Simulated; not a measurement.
System: CdTe.

```
Cd Te
1.0
     3.76108    0.00000    0.00000
     0.00000    3.76108    0.00000
     0.00000    0.00000    3.76108
Cd Te
1 1
Cartesian
  0.0000 0.0000 0.0000
  1.8805 1.8805 1.8805
```

Space group Pm-3m; started from the CsCl prototype, which need not be the ambient phase.

All numbers below come from DFT, HSE06, plane waves, PAW.

### What can the converged valence pseudo-density and electron localisation function tell about the bonding?

Cd–Te (3.26 Å): ρ at the midpoint is about 0.16 e/Å³; the ELF peaks at about 0.65 in the valence shell of Te, 1.3 Å from its nucleus, and drops to about 0.15 between the two atoms.

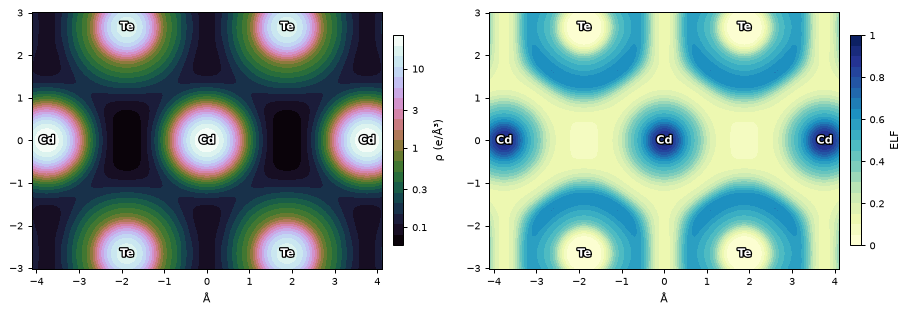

Computed valence pseudo-density and electron localisation function on the (101) plane of the conventional cell, in this order. 

In a PAW calculation such maps are meaningful between the atoms, not at the nuclei.

Cost: the HSE06 single point behind this (2 atoms in its input) needed 52 s on 2 threads of Intel Xeon Platinum 8259CL (Skylake/Cascade Lake), with a peak memory of 2 GiB. The host was shared with other jobs. The program was a development build.
